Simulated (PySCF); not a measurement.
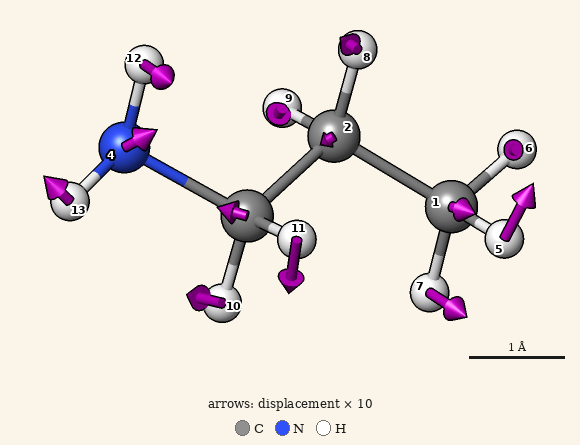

A relaxation of C3H9N. The starting structure is drawn; purple arrows show the displacements, magnified 10 times. The two geometries are superimposed by the best rigid fit.

Style: ball-and-stick. Shown at a tilt.

The start comes from GFN2-xTB. Its atoms were then displaced at random by about 0.01 Å.

All numbers below come from PySCF, PBE0-D3(BJ)/def2-TZVP geometry optimisation, gas phase. 

### What happened in the run?

An H atom moves most after the best rigid fit: 0.078 Å. By element the largest moves are H 0.078 Å, N 0.045 Å, C 0.036 Å. Among the contacts that change: C–N 1.502 → 1.454 Å, H–N 0.977 → 1.012 Å, C–C 1.491 → 1.518 Å, C–H 1.075 → 1.094 Å. Among the angles between lasting bonds that change: H–N–H 110.0° → 106.9°, C–N–H 108.6° → 110.9°, H–C–H 108.6° → 106.4°. After 7 geometry steps the energy has fallen by 0.108 eV.

The PBE0-D3(BJ)/def2-TZVP geometry optimisation behind this (13 atoms in its input) took 1.9 min of wall time on 2 threads of AMD EPYC, with a peak memory of 0.88 GiB. The host was shared, so the time is rough.
